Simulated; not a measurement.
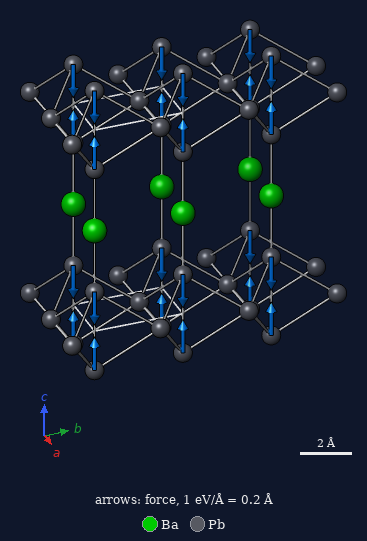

Starting geometry of crystalline BaPb₃ (a generated structure, set up in P-6m2) (coarse preliminary run) with the computed forces as blue arrows. The picture is a ball-and-stick view of the cell of the calculation, repeated 1 × 2 × 1 with one cell outlined, seen slightly off an axis.

Level of theory: DFT PBE, scalar-relativistic, plane waves, PAW. Settings: plane-wave cutoff 420 eV; k-point mesh 6 × 6 × 2; occupations gaussian; smearing width 0.1 eV; no spin polarisation; cell and atoms relaxed; force threshold 0.04 eV/Å; at most 70 steps.

Question: Is this structure relaxed? If not, where do the atoms go?

Answer: It isn't relaxed: the largest force vector, on Pb atoms, is 6.87 eV/Å. The atoms end up moving mostly along the starting forces (cosine between the two patterns 1.00). The largest moves relative to the cell, 0.39 Å, are those of Pb atoms. Ba stays in place. The volume changes by +35.5 %, with a = b 4.571 → 4.718 Å (+3.2 %), c 8.128 → 10.341 Å (+27.2 %). Some distances before and after: Ba–Pb 2.482 → 3.544 Å, Pb–Pb 3.077 → 3.173 Å, Pb–Pb 3.165 → 3.254 Å. The space group stays P-6m2 (No. 187). The energy falls by 5.302 eV per cell of the calculation in 7 accepted moves (9 points after the start). The largest force component goes from 6.9 to 0.0079 eV/Å. Pressure: 18.10 GPa at the start and 0.06 GPa at the end. At 2 points the geometry stayed and the basis and grid were re-selected for the new cell (energy shift of 69.2 meV per cell of the calculation at most each time).

Limits of the set-up: the k-point mesh may be coarse for a cell with partly filled bands.

The PBE cell relaxation behind this (4 atoms in its input) needed 58 s of wall time on one thread of Intel Xeon Platinum 8488C (Sapphire Rapids), with a peak memory of 0.5 GiB. Command: `dft run input.yaml --threads 1 --pin off --max-ram 2560MiB --backend cpu --events-out ev --progress --plain --runs-dir out`. The host was shared with other jobs. The program was a development build.
